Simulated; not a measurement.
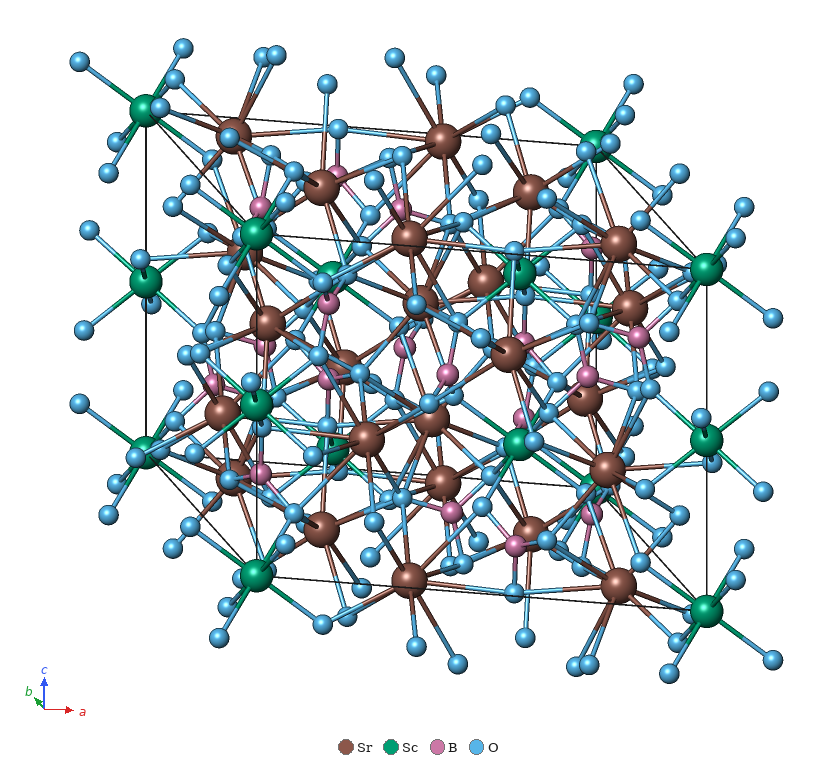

The structure above is drawn in ball-and-stick style and viewed slightly off an axis. Atoms at the boundary of the conventional unit cell (the box) are drawn once for each face, edge or corner they touch. Some neighbours outside the box are added.

Sticks mark B–O up to 1.74 Å, O–Sc up to 2.70 Å, O–Sr up to 3.18 Å (cut-off distances).

The composition is Sr3ScB3O9.

> How many neighbours does B have, and of what kind?

Three O in a trigonal planar arrangement.

> To which atoms is each Sr bonded?

Each Sr has nine O.

> Describe the connectivity.

With all bonds counted the structure is a three-dimensional framework. Leaving out the bonds to Sr, what remains is ScB3O9 chains along [001].

The structure was taken from a structure as deposited in the Crystallography Open Database. Earlier steps of the study may have refined or changed the cell and positions. It was set up as input for a calculation with the program.

Time and hardware: the run behind this (32 atoms in its input) was stopped at its time limit after 16 min of wall time on one thread of Arm Neoverse V1, with a peak memory of 2.4 GiB. The host was shared, and the program was a development build.
